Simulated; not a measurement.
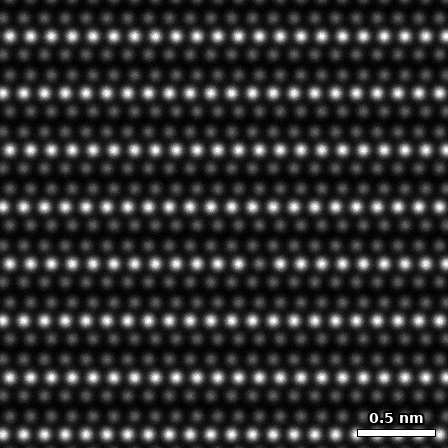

Dark-field STEM-like image of Cu2Te (P6_3/mmc, No. 194) along [310]. Simulation: incoherent imaging, intensity Z^1.7 per atom, probe width 0.65 Å, thin sample. The probe carries 25 % of its weight in a tail 2.5 times as wide. Shot noise was added.

The sample is 2 repeats (22.3 Å) thick. One point defect was put into the perfect crystal, without relaxing the atoms around it. Brightness is counted from the darkest point of the image. Host structure: coordinates from a relaxation with DFT r2SCAN, scalar-relativistic, plane waves, PAW; the starting structure was generated, so it need not be a known form of this composition.

Where is the defect (in Å from the left and the top edge), and what does its contrast suggest?

At about 17 Å from the left and 17 Å from the top. The column is dimmer, which points to a vacancy or a lighter atom. The column holds 2 atoms (Te) through the sample, and one Te atom is missing, so its peak drops to about 50 % of that of its equals.

Timing: the r2SCAN cell relaxation behind this (6 atoms in its input) needed 8.1 min of wall time on one thread (processor not recorded). Command: `dft run input.yaml --threads 1 --pin off --max-ram 2560MiB --backend cpu --events-out ev --progress --plain --runs-dir out`. The program was a development build.
